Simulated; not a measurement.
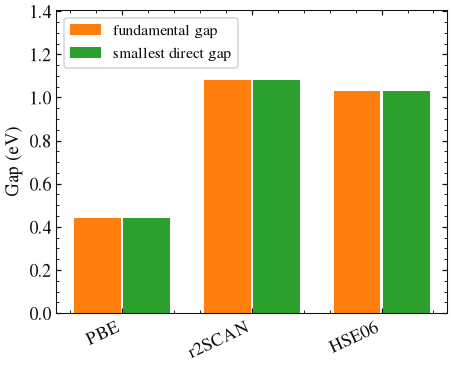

Gaps of Na$_{3}$Sb, space group I4/mmm (No. 139), 4 atoms in the cell, uniaxial (x) strain +1.5%, at several levels of theory on one cell (plane waves and PAW; edges over the mesh and the special points).

How does the gap depend on the level, and does its kind change?

Answer. In rising order: PBE 0.44 eV, HSE06 1.03 eV and r2SCAN 1.08 eV. It is direct at every level.

Timing: 3 timed runs behind this (inputs of 4 atoms) needed 3.1 to 93 s of wall time each, on 4 threads (processor not recorded). The program was a development build.
